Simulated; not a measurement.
## Run report: GeAs, single-point calculation

The run: single-point calculation of GeAs (I4mm, 2 atoms in the cell). Method and program: DFT, LDA, all-electron LAPW.

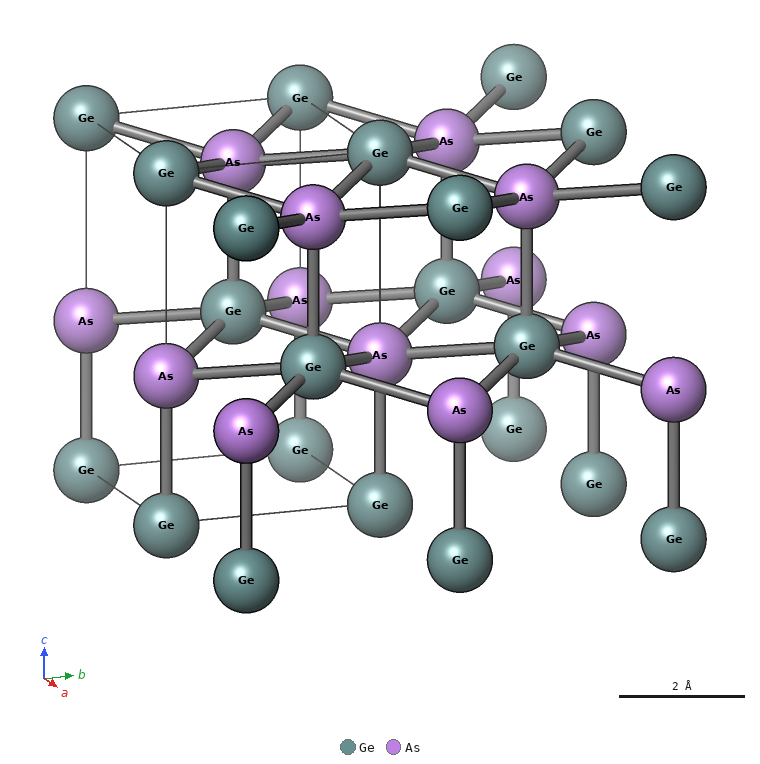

**Figure 1.** The structure (ball-and-stick view of the cell 2 times as large as that of the calculation, set on its symmetry axes, repeated 2 × 2 × 1, seen slightly off an axis).

## What the run reported

```json
{"quantity": "outcome", "value": "refused by the program"}
{"quantity": "space group (tolerance 0.01 Å)", "value": "I4mm (107)"}
{"quantity": "hardware", "value": "1 thread of Intel Xeon (Granite Rapids), 64 GiB of memory available, shared host"}
```

## What went wrong

Settings chosen away from the usual ones: basis.xc_grid = 3, kpoints.mp_grid.shift = [0.5, 0.5, 0.5], crystal.symmetry = {"detect": false}. The program refused the input: “memory limit exceeded: the `scf loop` phase needs 4.91 GiB against the run's memory maximum of 2.00 GiB; largest carriers: full-potential basis 2.56 GiB, full-potential states 1.18 GiB, wavefunctions 0.69 GiB, unmodelled-tail allowance 0.28 GiB, full-potential band sums 0.09 GiB …”

## Input file
```yaml
crystal:
  lattice:
    - [-1.8273078085, 1.8273078085, 2.9179798432]
    - [1.8273078085, -1.8273078085, 2.9179798432]
    - [1.8273078085, 1.8273078085, -2.9179798432]
  atoms:
    - { symbol: Ge, position: [-0.0052292411, -0.0052292411, 0.0] }
    - { symbol: As, position: [0.4192292411, 0.4192292411, 0.0] }
  symmetry: { detect: false }
kpoints:
  mp_grid: { grid: [16, 16, 16], shift: [0.5, 0.5, 0.5] }
  band_path:
    path:
      - [0.0, 0.0, 0.0]
      - [0.0, 0.0, 0.5]
      - [0.25, 0.25, 0.25]
      - [0.0, 0.5, 0.0]
      - [0.0, 0.0, 0.0]
      - [0.5, 0.5, -0.5]
      - [0.3480389957, 0.6519610043, -0.3480389957]
      - [-0.3480389957, 0.3480389957, 0.3480389957]
      - [0.0, 0.0, 0.0]
    npoints: 14
scf:
  occupations: { method: fermi_dirac, width: 0.05 }
hamiltonian:
  xc: lda
  pseudopotentials: { kind: all_electron, lapw: { basis_error: 0.0005 } }
output:
  forces: true
  stress: true
  eigenvalues: true
  populations: true
basis:
  xc_grid: 3
```

Command:
```bash
dft run input.yaml --threads 1 --pin off --max-ram 2048MiB --backend cpu --events-out ev --progress --plain --runs-dir out
```

## The program's output
```
Ge: projections on atomic orbitals take those of the free atom 1s2 2s2 2p6 3s2 3p6 3d10 4s2 4p2, of charge +0.00 (hamiltonian.pseudopotentials.projection_atoms)
As: projections on atomic orbitals take those of the free atom 1s2 2s2 2p6 3s2 3p6 3d10 4s2 4p3, of charge +0.00 (hamiltonian.pseudopotentials.projection_atoms)
LAPW: plane waves up to 9.299 Å⁻¹, error target 5.0e-4 eV per atom; small_component_spin mean_spin; Ge in spheres of 1.244 Å, 22 of its electrons in bands, Dirac shells []; As in spheres of 1.233 Å, 23 of its electrons in bands, Dirac shells [] (how accurate: hamiltonian.pseudopotentials.lapw.basis_error, Limitations)
Engine: dft, x86_64-unknown-linux-gnu
Pseudopotentials: kind: all_electron
Pseudopotential: Ge, LAPW, valence charge 22, lapw/all_electron/scalar/gaussian/Ge, Koelling and Harmon's equation, gaussian nucleus
Pseudopotential: As, LAPW, valence charge 23, lapw/all_electron/scalar/gaussian/As, Koelling and Harmon's equation, gaussian nucleus
Functional definition: SPW92
  exchange = slater_x
  correlation = pw_c
Error: memory limit exceeded: the `scf loop` phase needs 4.91 GiB against the run's memory maximum of 2.00 GiB; largest carriers: full-potential basis 2.56 GiB, full-potential states 1.18 GiB, wavefunctions 0.69 GiB, unmodelled-tail allowance 0.28 GiB, full-potential band sums 0.09 GiB; a smaller basis.ecutwfc or, where none is typed, a larger hamiltonian.pseudopotentials.lapw.basis_error lowers the `full-potential` rows, and so do fewer k-points and bands; a later phase of this entry needs more than this one; a spill directory would not be enough: with 2048 of 2048 wavefunction blocks spilled the largest phase would still need 4.23 GiB
with nothing else changed it takes a maximum of at least 4.91 GiB, with nothing to spare, and 5.40 GiB leaves up to a tenth: --max-ram 5.40GiB where that set the maximum, else more of the term that did, and with no share typed, where 5.40 GiB is over 0.88 of the host's memory or its container's limit, a share of 0.88 or more that holds the maximum too (--max-ram-frac F), where one does; The budget is ten elevenths of this run's memory maximum, which was set by `override`, `--max-ram`. Only more of that lifts it, as far as the next of its terms, where there is one: `probe`, the memory found free on the host or within its container's limit (plus what this process already holds); `hard-limit-fraction`, `--max-ram-frac`'s share of the host's memory or its container's limit, at most the whole. Or run on fewer --threads (every phase holds memory for each worker), or reduce the deck (k-points, bands, cutoff, basis.xc_grid; a resume cannot: its deck is fixed); --dry-run prints the memory plan (there is none under scf.eigensolver.kind: dense, nor of a phonons: deck that is refused for the q-mesh of its integrals; under relax.cell it leaves out what runs after the relaxation; the manual's page Python interface lists what else it leaves out, under The engine at run.memory_plan())
```

Cost: the run behind this (2 atoms in its input) lasted 2.9 s of wall time on one thread of Intel Xeon 6975P-C (Granite Rapids). The machine was shared, so the time is rough. The program was a development build.
